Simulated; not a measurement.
System: HfSi, space group F-43m (No. 216) (cell built by us, not taken from a database).

Input of the run:
```
crystal:
  lattice:
    - [0.0, 3.0351, 3.0351]
    - [3.0351, 0.0, 3.0351]
    - [3.0351, 3.0351, 0.0]
  atoms:
    - { symbol: Hf, position: [0.0, 0.0, 0.0] }
    - { symbol: Si, position: [0.25, 0.25, 0.25] }
basis:
  ecutwfc: 420
kpoints:
  mp_grid: { grid: [6, 6, 6] }
hamiltonian:
  xc: pbe0
scf:
  occupations: { method: fixed }
output:
  forces: true
  stress: true
  eigenvalues: true
  polarization: {}
elastic:
  mode: relaxed_ion
  stencil: two_point
```

Launched with:
```bash
dft run input.yaml --threads 4 --pin off --max-ram 12288MiB --backend cpu --events-out ev --progress --plain --runs-dir out
```

How it was computed, with an electronic-structure code: proper piezoelectric stress tensor of an insulator from Berry phases at small strains, Voigt columns xx yy zz yz xz xy, Cartesian axes of the cell vectors; plane waves with PAW datasets, Γ-centred k mesh. Level: PBE0, no spin polarisation.

```json
{"setting": "wave cutoff", "value": "420 eV"}
{"setting": "k mesh", "value": "6×6×6"}
{"setting": "occupations", "value": "fixed"}
{"setting": "pressure", "value": "-0.3 GPa"}
{"setting": "ions", "value": "relaxed"}
{"setting": "strain amplitude", "value": "0.002"}
```

Predict the piezoelectric tensor e in Voigt notation.

The largest components, equal in size at 0.240 C/m², are e14, e25 and e36. Three components exceed 1 % of the largest: e14 = 0.240, e25 = 0.240, e36 = 0.240 C/m².

```tsv
	xx	yy	zz	yz	xz	xy
x	0.000	0.000	0.000	0.240	0.000	0.000
y	0.000	0.000	0.000	0.000	0.240	0.000
z	0.000	0.000	0.000	0.000	0.000	0.240
```

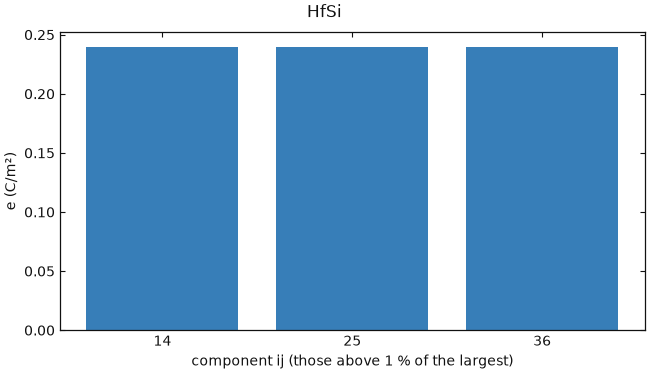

Timing: the PBE0 elastic-constant run behind this (2 atoms in its input) took 9.5 min on 4 threads of AMD EPYC 9R45 (Zen 5), with a peak memory of 2.1 GiB. The host was shared with other jobs. The program was a development build.
